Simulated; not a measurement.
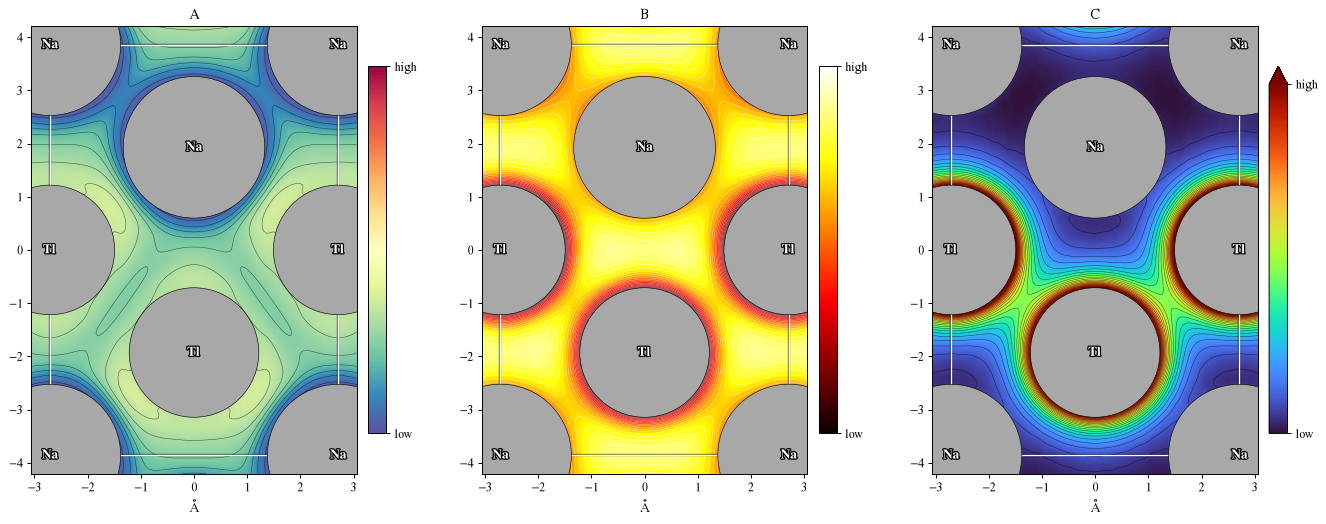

NaTl: 3 fields on the (100) plane of the conventional cell, with unlabelled colour scales. Grey discs cover the atomic cores.

Space group I4₁/amd; a generated structure, not necessarily the stable one.

All numbers below come from an electronic-structure code, DFT PBE, scalar-relativistic, plane waves, PAW.

Match the panels to the quantities (electron localisation function, electrostatic potential energy of an electron and valence pseudo-density).

Panel A: electron localisation function. Panel B: electrostatic potential energy of an electron (low next to the atoms, rising into the space between them). Panel C: valence pseudo-density. From the grid: Na–Na (3.33 Å): the density is about 0.03 e/Å³ at the midpoint; the ELF is about 0.10 at the midpoint: no localised pair shows between them. Na–Tl (3.33 Å): the density is about 0.09 e/Å³ at the midpoint, with its minimum of 0.05 e/Å³ about 1.2 Å from Na; the ELF is about 0.30 at the midpoint.

Run time: the PBE single point behind this (4 atoms in its input) took 72 s on one thread of AMD EPYC 7R43 (Zen 3), with a peak memory of 0.66 GiB. The host was shared with other jobs. The program was a development build.
